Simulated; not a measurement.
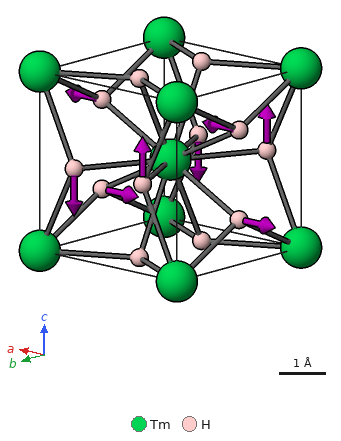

One vibrational mode of a crystal of TmH₃ (a generated structure) at the zone centre. Displacements are drawn as purple arrows; their common scale and sign are arbitrary. A ball-and-stick model of the cell of the calculation, seen from a free direction.

These are results of an electronic-structure code, DFT PBE, scalar-relativistic, plane waves, PAW; 4f electrons in the core of a trivalent norm-conserving potential, not measurements.

Input file:
```yaml
crystal:
  lattice:
    - [4.0382821291, 0.0, 0.0]
    - [0.0, 4.0382821291, 0.0]
    - [0.0, 0.0, 4.0382821291]
  atoms:
    - { symbol: Tm, position: [0.0, 0.0, 0.0] }
    - { symbol: Tm, position: [0.5, 0.5, 0.5] }
    - { symbol: H, position: [0.25, 0.0, 0.5] }
    - { symbol: H, position: [0.5, 0.75, 0.0] }
    - { symbol: H, position: [0.75, 0.0, 0.5] }
    - { symbol: H, position: [0.5, 0.25, 0.0] }
    - { symbol: H, position: [0.0, 0.5, 0.75] }
    - { symbol: H, position: [0.0, 0.5, 0.25] }
basis:
  ecutwfc: 690
kpoints:
  mp_grid: { grid: [10, 10, 10] }
hamiltonian:
  xc: pbe
  pseudopotentials:
    kind: paw
    paw: { Tm: "pseudopotentials/pbe/nc/lanthanide_3plus/Tm.nc.paw" }
scf:
  occupations: { method: fixed }
output:
  eigenvalues: true
phonons:
  method: dfpt
  dielectric: true
  rigid_motions: translations
  eigenvectors: true
  qmesh: [2, 2, 2]
  temperatures: { t_max: 1000, t_step: 100 }
  qpath:
    path:
      - [[0.0, 0.0, 0.0], [0.0, 0.5, 0.0], [0.5, 0.5, 0.0], [0.0, 0.0, 0.0], [0.5, 0.5, 0.5], [0.0, 0.5, 0.0]]
      - [[0.5, 0.5, 0.5], [0.5, 0.5, 0.0]]
    npoints: 8
```

Launched with:
```bash
dft run input.yaml --threads 1 --pin off --max-ram 2560MiB --backend cpu --events-out ev --progress --plain --runs-dir out
```

Frequencies are those without the non-analytic (LO–TO) term.

Q: Describe the mode and give its frequency.

A: This is the T₂g mode (triply degenerate; one member of the set is drawn) at 29.7 THz, optical level 6 of 8, counted from below, Raman-active by symmetry. The Tm atoms stay at rest; atoms of one kind move against one another, with no net shift of their sublattice; it stretches the shortest H–Tm bonds (2.26 Å).

Time and hardware: the PBE phonon run behind this took 41 min of wall time on one thread of Intel Xeon at 2.5 GHz (Skylake/Cascade Lake), with a peak memory of 1.8 GiB. The host was shared, so the time is rough. The program was a development build.
